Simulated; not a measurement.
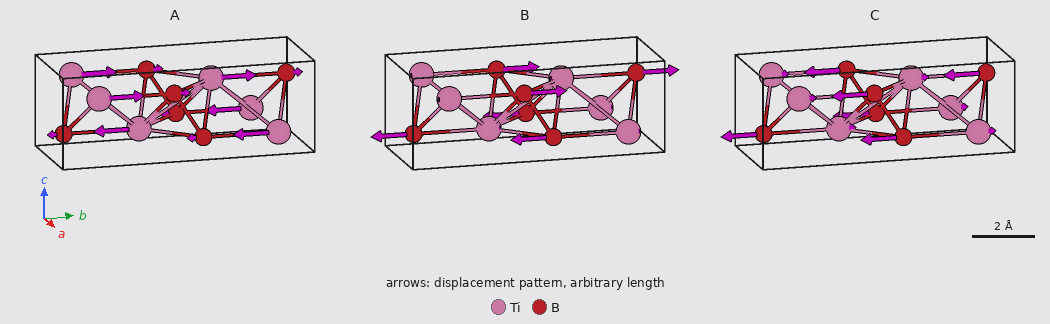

Three optical modes of a crystal of TiB (a generated structure) at the zone centre, in no order. The purple arrows are the displacements of the atoms (eigenvector over the root of the mass), of arbitrary overall length and sign. The picture is a ball-and-stick view of the conventional cell (2 times the calculation's cell), seen slightly off an axis. Lengths and directions refer to the drawn axes.

All numbers below come from an electronic-structure code, DFT PBE, scalar-relativistic, plane waves, PAW. (plane-wave cutoff 420 eV; k-point mesh 16 × 16 × 16; occupations fermi dirac; smearing width 0.15 eV; no spin polarisation)

The frequencies depend somewhat on the k-mesh and the smearing.

Q: Order them from the lowest to the highest frequency (imaginary ones first).

A: A (317 cm⁻¹), C (471 cm⁻¹), B (631 cm⁻¹). A, A_g: All motion is along b; atoms of one kind move against one another, with no net shift of any sublattice; the kinetic energy is shared as Ti 98 %, B 2 %. C, B₂u: The B sublattice moves against the Ti sublattice, along b; the kinetic energy is shared as B 82 %, Ti 18 %. B, A_g: All motion is along b; atoms of one kind move against one another, with no net shift of any sublattice; the kinetic energy is shared as B 98 %, Ti 2 %. The crystal is metallic in this run.

Run time: the PBE phonon run behind this took 5.8 min on one thread of Intel Xeon Platinum 8259CL (Skylake/Cascade Lake), with a peak memory of 2.2 GiB. Command: `dft run input.yaml --threads 1 --pin off --max-ram 3072MiB --backend cpu --events-out ev --progress --plain --runs-dir out`. The host was shared, and the program was a development build.
